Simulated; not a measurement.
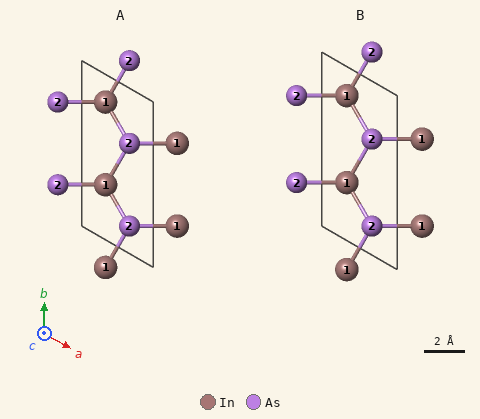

Two geometries of a slab of composition InAs (coarse preliminary run), drawn at one scale. One is the start of a relaxation, the other its converged end. The picture is a ball-and-stick view of the 1 × 2 repeat of the cell, outlined in the plane, without the vacuum, seen along the c axis.

Method: DFT PBE, scalar-relativistic, plane waves, PAW. Settings: plane-wave cutoff 420 eV; k-point mesh 6 × 6 × 1; occupations gaussian; smearing width 0.1 eV; no spin polarisation; cell and atoms relaxed; force threshold 0.05 eV/Å; at most 80 steps.

Q: Which geometry has the lower energy?

A: Structure B is the relaxed one. The largest moves relative to the cell and the layer's centre, 0.061 Å, are those of In1 and As2. In1 goes along the normal (−c). By element the largest moves are In 0.061 Å, As 0.061 Å. In the plane the drawn cell goes a 4.145 → 4.360 Å (+5.2 %), b 8.291 → 8.720 Å (+5.2 %). Among the contacts that change: In1–As2 2.453 → 2.603 Å. The energy falls by 0.249 eV per cell of the calculation in 4 accepted moves (5 points after the start). Largest force component: 0.67 eV/Å at the start, under 0.0001 eV/Å at the end. At 1 point the geometry stayed and the basis and grid were re-selected for the new cell (energy shift of 1.2 meV per cell of the calculation at most each time). The program noted that it reset the height of the cell. The run took 9.2 s on 4 threads of Arm Neoverse V2, with other jobs on the host, peak memory 0.63 GiB.
